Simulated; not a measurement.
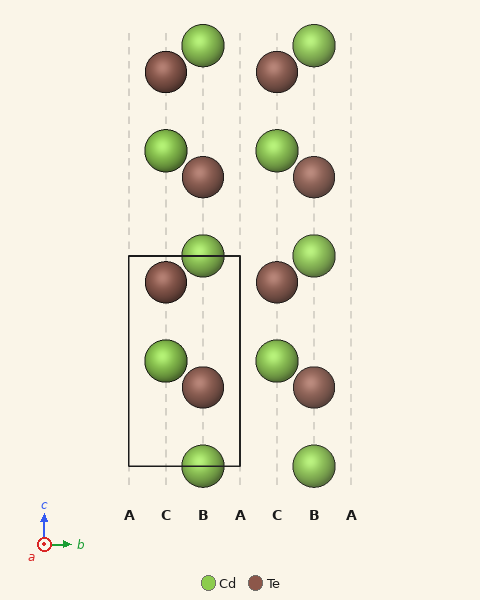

The picture looks along a close-packed row of the hexagonal mesh; c points upwards. The dashed lines mark the three columns A (0, 0), B (1/3, 2/3) and C (2/3, 1/3). The sequence starts with the first layer at or above the cell's origin.

System CdTe (space group P6_3mc, No. 186); source of the atomic positions: the input geometry of an electronic-structure calculation (not necessarily at equilibrium); the starting structure was generated, so it need not be a known form of this composition.

Read off the stacking sequence over one period.

Cd(B) – Te(B) – Cd(C) – Te(C) (four layers in 7.60 Å).

How are the Te layers alone stacked?

Te layers alone: BC, the hexagonal close-packed type.

Which positions between or in the Te layers do the other atoms fill?

Cd: two tetrahedral sites, counted in one hexagonal cell.

What short polytype symbol fits?

Polytype symbol 2H, the symbol of a tetrahedral polytype (number of double layers in the repeat and lattice).

Heights of the layers:

| layer | atoms (column) | height (Å) | to next (Å) |
| --- | --- | --- | --- |
| 1 | Cd(B) | 0.00 | 2.84 |
| 2 | Te(B) | 2.85 | 0.95 |
| 3 | Cd(C) | 3.80 | 2.84 |
| 4 | Te(C) | 6.64 | 0.95 |

The calculation behind this (4 atoms in its input) took 3.3 min (wall time) on 2 threads (processor not recorded). The command was `dft run input.yaml --threads 2 --pin off --max-ram 3686MiB --backend cpu --events-out ev --progress --plain --runs-dir out`. The program was a development build.
